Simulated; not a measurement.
The calculation's input:

```
crystal:
  lattice:
    - [3.3593432054, 0.0, 0.0]
    - [-1.6796716027, 2.9092765559, 0.0]
    - [0.0, 0.0, 9.9400480842]
  atoms:
    - { symbol: Ni, position: [0.3333333333, 0.6666666667, 0.25] }
    - { symbol: Ni, position: [0.6666666667, 0.3333333333, 0.75] }
    - { symbol: S, position: [0.6666666667, 0.3333333333, 0.365295931] }
    - { symbol: S, position: [0.6666666667, 0.3333333333, 0.134704069] }
    - { symbol: S, position: [0.3333333333, 0.6666666667, 0.865295931] }
    - { symbol: S, position: [0.3333333333, 0.6666666667, 0.634704069] }
kpoints:
  mp_grid: { grid: [12, 12, 2] }
hamiltonian:
  xc: r2scan
  dispersion: rvv10
scf:
  occupations: { method: fermi_dirac, width: 0.03 }
relax:
  f_tol: 0.01
  cell: {}
  max_steps: 120
output:
  write_density: true
  write_potential: true
  elf: true
  volumetric_format: npy
```

Run with:

```sh
dft run input.yaml --threads 2 --pin off --max-ram 2211MiB --backend cpu --events-out ev --progress --plain --runs-dir out
```

Below, planes, directions and counts refer to the conventional cell (a = 3.44 Å, b = 3.44 Å, c = 10.03 Å, α = 90.00°, β = 90.00°, γ = 120.00°).

The fields are those of the run's last geometry, not of the input's.

Space group P6₃/mmc; started from the 2H (MoS2) bulk prototype, which need not be the ambient phase; computed without spin polarisation.

Computed with DFT, r2SCAN+rVV10, plane waves, PAW.

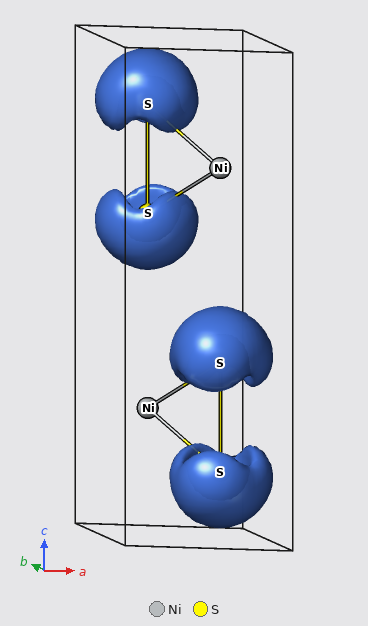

NiS$_{2}$. Isosurface of the electron localisation function at 0.8 (blue), seen slightly off an axis. Only the valence region is drawn (cores and ρ < 0.01 e/Å³ removed). Sticks mark near contacts.

Core electrons are frozen (PAW), and the valence fields are smoothed inside the atomic spheres.

Q: Describe the localisation domains.

A: The ELF exceeds this value in four regions wrapped around S (the valence shell of each), counted in one cell of 6 atoms. Regions shared between cells count once.

Values along some short contacts:
S–S (2.20 Å): the ELF peaks at about 0.65 between the atoms. Ni–S (2.27 Å): the ELF peaks at about 0.85 in the valence shell of S, 0.8 Å from its nucleus, and is about 0.45 at the midpoint.

Run time: the r2SCAN+rVV10 relaxation behind this (6 atoms in its input) took 2.8 min (wall time) on 2 threads of Arm Neoverse N1, with a peak memory of 0.83 GiB. The host was shared with other jobs. The program was a development build.
